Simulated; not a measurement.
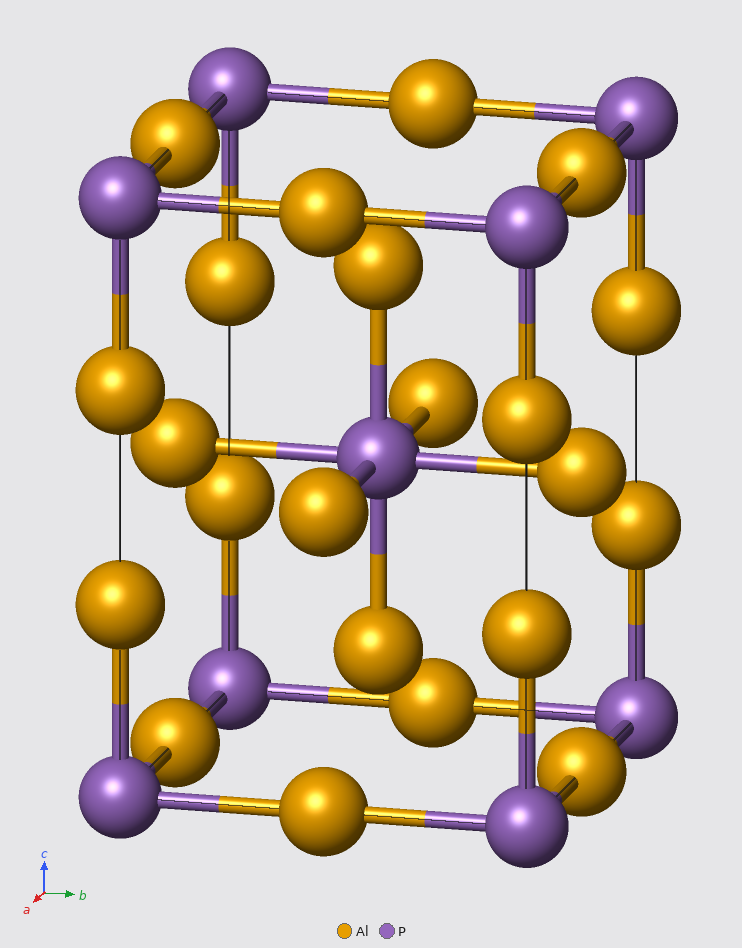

View slightly off an axis, drawn as a ball-and-stick model. The lines enclose the conventional unit cell; boundary atoms appear with their images. Cell: a = 5.03 Å, b = 5.03 Å, c = 7.43 Å, α = 90.00°, β = 90.00°, γ = 90.00°.

Origin of the cell: a structure type filled with these elements by a generator (whether the compound takes this form wasn't checked). Earlier steps of the study may have refined or changed the cell and positions. It went into a calculation with the program.

> What can be read from this drawing?

The stoichiometry is Al$_{4}$P. The symmetry is that of I4/mmm (No. 139), on a body-centred tetragonal lattice. Cell content 8 Al, 2 P; Z = 2. Each P has six Al in an octahedral arrangement at about 2.4 to 2.5 Å. Al takes two kinds of site: 4e with one P at about 2.4 Å; 4c with two P in a linear arrangement at about 2.5 Å. Some metal-metal contacts may not be counted. The contacts within bonding distance build Al4P layers parallel to (001).

Electronic-structure method: DFT PBE, scalar-relativistic, plane waves, PAW. Parameters: 420 eV cutoff, k-points about 0.18 Å⁻¹ apart, Gaussian smearing of 0.1 eV, no spin polarisation.

> Is the electronic structure metallic or gapped?

No gap: in this calculation bands cross the Fermi level.

> What net charge does each kind of atom have (Bader)?

Al +0.45 to +0.75 e; P -2.39 e.

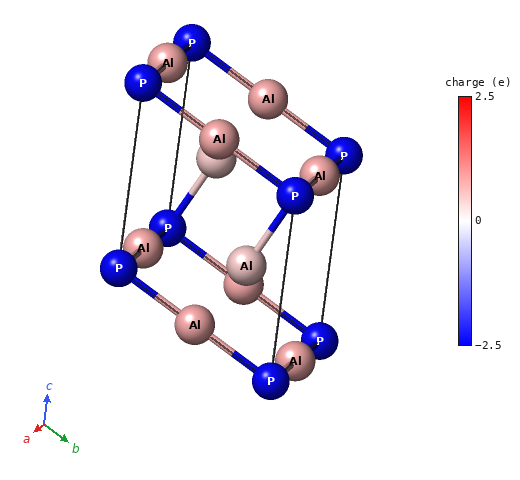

The atoms coloured by those charges. The run's cell of 5 atoms is drawn in a reduced setting, so axes and origin can differ from the first picture.

> Can this geometry be taken as optimised?

Yes. The largest force is 0.01 eV/Å. The pressure is 0.0 GPa, close to zero.

Cost: the PBE single point behind this (5 atoms in its input) took 85 s on one thread of Arm Neoverse V2, with a peak memory of 0.46 GiB. Launch command: `dft run input.yaml --threads 1 --pin off --max-ram 2560MiB --backend cpu --events-out ev --progress --plain --runs-dir out`. The host was shared, and the program was a development build.
